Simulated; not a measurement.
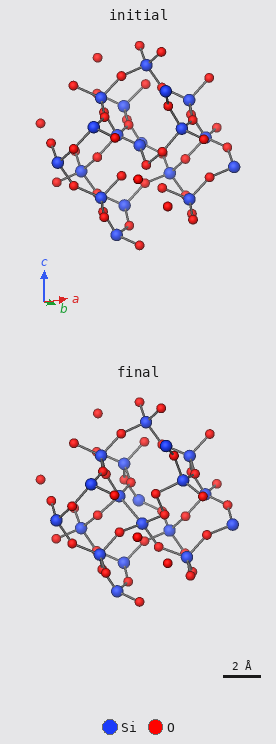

The structure of a defect cell of composition Si$_{24}$O$_{48}$ before (top) and after (bottom) a relaxation, at one scale.

The picture is a ball-and-stick view of the atoms within 5.8 Å of the atom that moves most (axes of the cell of the calculation (origin shifted)), seen from a free direction.

Theory: DFT, PBEsol, PAW, plane waves. (plane-wave cutoff 420 eV; k-point mesh 1 × 1 × 1; mesh shifted by (0.25, 0.25, 0.25); no spin polarisation; atoms relaxed in a fixed cell; force threshold 0.03 eV/Å; at most 80 steps)

What changed between the two?

Answer. The largest move is that of a Si atom, 1.34 Å along [1 −1 −3]. By element the largest moves are Si 1.34 Å, O 1.18 Å. The cell doesn't change. Among the contacts that change: O–Si 2.674 → 1.634 Å, O–O 1.604 → 2.621 Å, Si–Si 4.010 → 3.052 Å, Si–Si 3.928 → 3.037 Å. New near contacts form: O–Si (2.67 → 1.63 Å), O–Si (2.67 → 1.64 Å). Bond angles that change, for instance: Si–O–O 142.2° → 94.9°, Si–Si–O 142.9° → 124.4°, Si–Si–O 108.5° → 124.2°. Over 21 geometry steps the energy falls by 21.007 eV per cell of the calculation. Largest force component: 27 eV/Å at the start, 0.0054 eV/Å at the end.

Timing: the run behind this (72 atoms in its input, 2 SCF iterations) took 3.3 min on 7 threads of Arm Neoverse V2. Command: `dft run in.yaml --threads 7 --pin off --max-ram 13300MiB --runs-dir r --events-out ev --progress --plain`. The host was shared, so the time is rough. The program was a development build.
